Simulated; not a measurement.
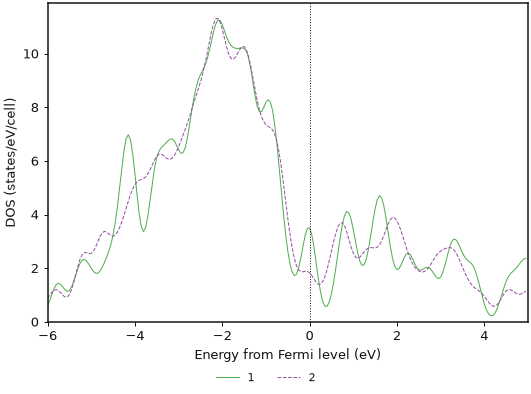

Densities of states of two runs on TaNi3, space group I4/mmm, 4 atoms in the cell, each from its own Fermi level, built from the levels of each run's k mesh with Gaussians 0.4 eV wide, which blur the band edges.

Input of the base run:

```
crystal:
  lattice:
    - [0.0, 3.624494, 0.0]
    - [3.624494, 0.0, 0.0]
    - [1.812247, 1.812247, -3.696532]
  atoms:
    - { symbol: Ni, position: [0.5, 0.5, 0.0] }
    - { symbol: Ta, position: [0.0, 0.0, 0.0] }
    - { symbol: Ni, position: [0.75, 0.25, 0.5] }
    - { symbol: Ni, position: [0.25, 0.75, 0.5] }
  symmetry: { tolerance: 0.0003 }
kpoints:
  mp_grid: { grid: [6, 6, 6], shift: [0, 0, 0] }
magnetization:
  spin_polarized: false
scf:
  occupations: { method: fermi_dirac }
hamiltonian:
  pseudopotentials: { kind: paw }
  xc: lda
basis:
  ecutwfc: 420
output:
  forces: true
  stress: true
  eigenvalues: true
```

Launched with:
```bash
dft run input.yaml --threads 1 --pin off --max-ram 2560MiB --backend cpu --events-out ev --progress --plain --runs-dir out
```

The second run changes scf.algorithm from the default to direct_min and kpoints.mp_grid.grid from [6, 6, 6] to [3, 3, 3].

Which curve is the changed run?

Answer. Curve 1. Both runs have no gap on their mesh. The coarser mesh has fewer levels, so its curve breaks up into taller, sparser peaks. The free energy falls by 1.4 meV an atom. The changed setting is too loose to trust, so the base run is the one to use.

On the base run: The run has no spin polarisation, so a magnetic state may lie lower. The structure was built from a prototype or by substitution, so it need not be a known phase. Spin-orbit coupling is left out, which matters for Ta.

Time and hardware: of two timed runs behind this (inputs of 4 atoms), the shorter needed 5.5 s of wall time and the longer 6.3 s, on one thread of AMD EPYC 7R43 (Zen 3). The hosts were shared, so the times are rough. The program was a development build.
